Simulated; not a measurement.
System: CsCl-type BaO, space group Pm-3m (No. 221), 2 atoms in the cell; at the first point, cubic a = 3.238 Å, relaxed at zero pressure beforehand. The cell is squeezed uniformly and kept in this structure, whether or not it stays the stable one. Method: LDA, all-electron LAPW, no spin polarisation, no spin-orbit coupling, 10×10×10 k mesh.

### How will the gap change from 0 GPa to 456 GPa?

The gap falls from 1.71 eV at 0 GPa to 0.65 eV at 92 GPa and closes on the mesh between 92 GPa and 160 GPa.

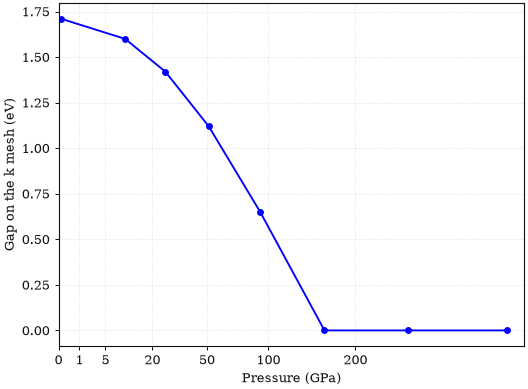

Smallest gap on the k mesh (the pressure axis goes as the square root).

```
pressure  gap (eV)  V/V0
   0 GPa      1.71  1.00
  10 GPa      1.60  0.92
  26 GPa      1.42  0.84
  51 GPa      1.12  0.76
  92 GPa      0.65  0.68
 160 GPa      none  0.60
 277 GPa      none  0.52
 456 GPa      none  0.45
```

Spin-orbit coupling is left out, which matters for Ba. The usual form of BaO is rocksalt. LDA, GGA and most meta-GGA functionals understate gaps.

Cost: 8 timed runs behind this (inputs of 2 atoms) took 15 to 21 s of wall time each (median 19 s), on one thread of Arm Neoverse N1. Launch command: `dft run input.yaml --threads 1 --pin off --max-ram 2048MiB --backend cpu --events-out ev --progress --plain --runs-dir out`. The hosts were shared, and the program was a development build.
